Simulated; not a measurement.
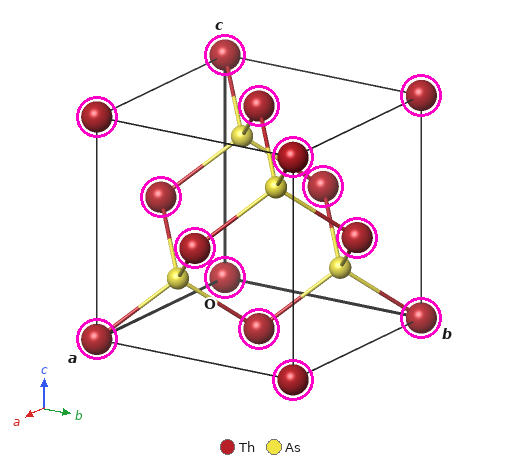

For ThAs, the input geometry of an electronic-structure calculation (not necessarily at equilibrium); the starting structure was generated, so it need not be a known form of this composition: one unit cell; the ringed atoms, with their copies on corners, edges and faces, form one crystallographic orbit. Symmetry computed with spglib at a tolerance of 0.002 Å; standard conventional cell.

a = 6.628 Å, b = 6.628 Å, c = 6.628 Å, α = 90.00°, β = 90.00°, γ = 90.00°; space group F-43m (No. 216).

> Which Wyckoff position do the ringed atoms fill?

Th on 4a, site symmetry -43m: 96 operations a cell over 24 that keep the site give 4 atoms, with 0 free parameters.

> List their coordinates.

(0, 0, 0); (0, 1/2, 1/2); (1/2, 0, 1/2); (1/2, 1/2, 0).

Timing: the PBE single point behind this (2 atoms in its input) took 35 s on 2 threads (processor not recorded). The program was a development build.
